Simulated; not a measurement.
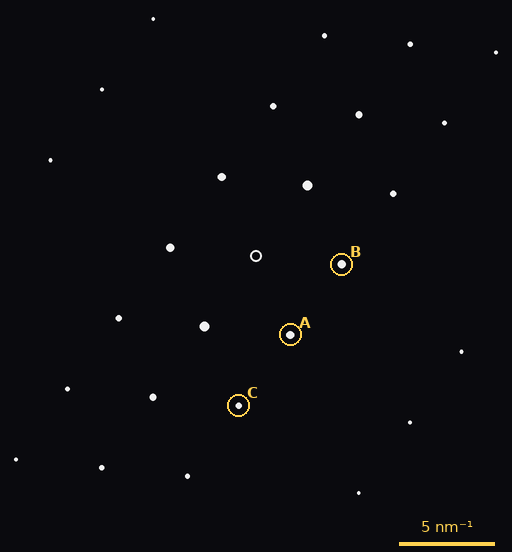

Simulated selected-area electron diffraction pattern (100 kV, kinematic approximation, thin crystal, B = 0.3 Å² for all atoms). The zone axis points towards the electron source and the pattern is seen from the source side.

Re, space group P6/mmm (No. 191), a = 4.341 Å, c = 2.718 Å (hexagonal axes). Structure: the input geometry of an electronic-structure calculation (not necessarily at equilibrium); the starting structure was generated, so it need not be a known form of this composition.

```json
{"atom": "Re", "site": "1a", "symmetry": "6/mmm", "x": "0.0000", "y": "0.0000", "z": "0.0000"}
{"atom": "Re", "site": "2d", "symmetry": "-6m2", "x": "0.3333", "y": "0.6667", "z": "0.5000"}
```

Spot A is indexed -1 1 1 and spot B 0 -1 1.

> What are the indices of the remaining marked spot?

C = 2A − B = -2 3 1 (d = 1.259 Å).

> Give [uvw].

The cross product of A and B is parallel to [211]; every spot obeys hu + kv + lw = 0.

> What are the spacings of A and B and the angle between them?

d(A) = 2.203 Å, d(B) = 2.203 Å, and the angle is 61.0°.

Run time: the calculation behind this (3 atoms in its input) took 3.1 s of wall time on 2 threads of Arm Neoverse V1. The host was shared with other jobs. The program was a development build.
